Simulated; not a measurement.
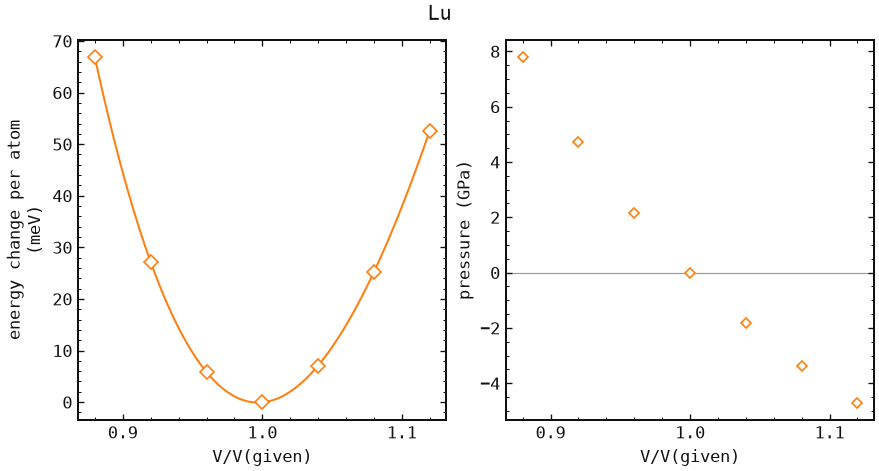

Figure. Energy change per atom and pressure against V/V(given) for Lu, space group Im-3m (No. 229).

V(given) is 26.24 Å³/atom.

A third-order Birch–Murnaghan fit gives V0 = 26.16 Å³/atom, B0 = 50.1 GPa and B′ = 3.2. The energy change per atom is 66.81 meV at V/V(given) 0.88 and 52.65 meV at 1.12; the lowest computed point is at V/V(given) 1.00 (0.00 meV). The pressure falls from 7.78 GPa at V/V(given) 0.88 to −4.70 GPa at 1.12, and changes sign near 1.00.

How it was computed, with an electronic-structure code: plane-wave DFT, scalar-relativistic PAW made under PBE with cores redone for the functional, no dispersion; the given relaxed cell is scaled uniformly, energy at zero smearing counts from the unscaled cell, pressure at the given Fermi-Dirac smearing is positive in compression. Level: LDA, no spin polarisation.

- wave cutoff: 420 eV
- smearing width: 0.1 eV
- k mesh: 13×13×13

Cell as given: a = 3.242 Å, b = 3.242 Å, c = 3.242 Å, α = 109.47°, β = 109.47°, γ = 109.47°; 1 atom.

Cost: 7 timed runs behind this needed 1.3 to 2.6 s of wall time each (median 1.6 s), on 2 threads of Arm Neoverse V1. Launch command: `dft run input.yaml --threads 2 --pin off --max-ram 5120MiB --backend cpu --events-out ev --progress --plain --runs-dir out`. The hosts were shared with other jobs. The program was a development build.
